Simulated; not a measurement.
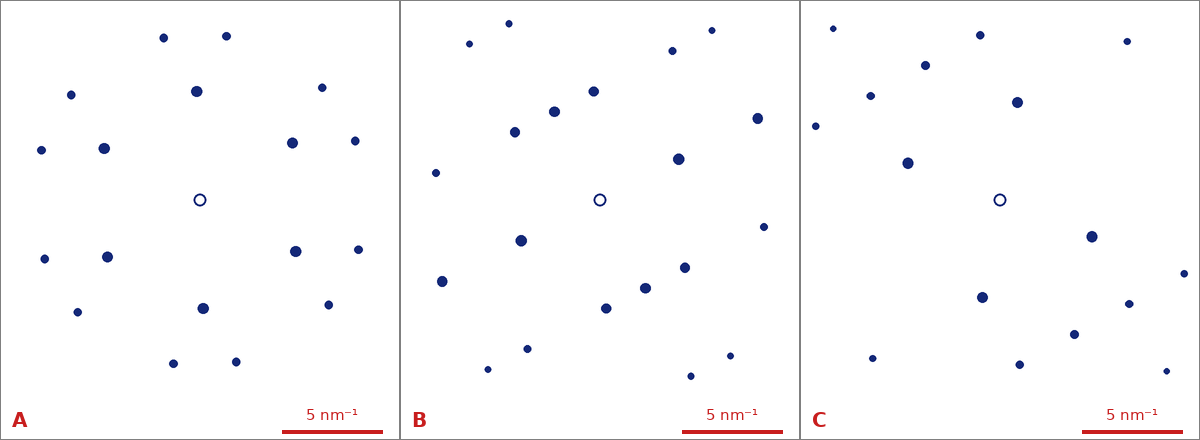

The patterns are kinematic simulations for 120 kV electrons (no multiple scattering; isotropic B = 0.5 Å²).

All three come from Cr, space group Pm-3n (No. 223), a = 4.508 Å. Structure: the end point of a relaxation with the program, DFT r2SCAN, scalar-relativistic, plane waves, PAW; the starting structure was generated, so it need not be a known form of this composition.

Question: Assign the zone axes [111], [210], [211] to A, B and C.

Answer: A is [111]: hexagonal net of -1 0 1 (itself too weak to see) at d = 3.19 Å and 0 -1 1 (itself too weak to see) at d = 3.19 Å, at 60.0°. B is [210]: rectangular net of 0 0 1 (itself extinct) at d = 4.51 Å and 1 -2 0 at d = 2.02 Å, at 90.0°. C is [211]: rectangular net of 0 1 -1 (itself too weak to see) at d = 3.19 Å and -1 1 1 (itself extinct) at d = 2.60 Å, at 90.0°.

Time and hardware: the r2SCAN cell relaxation behind this (8 atoms in its input) took 58 s (wall time) on one thread (processor not recorded). The program was a development build.
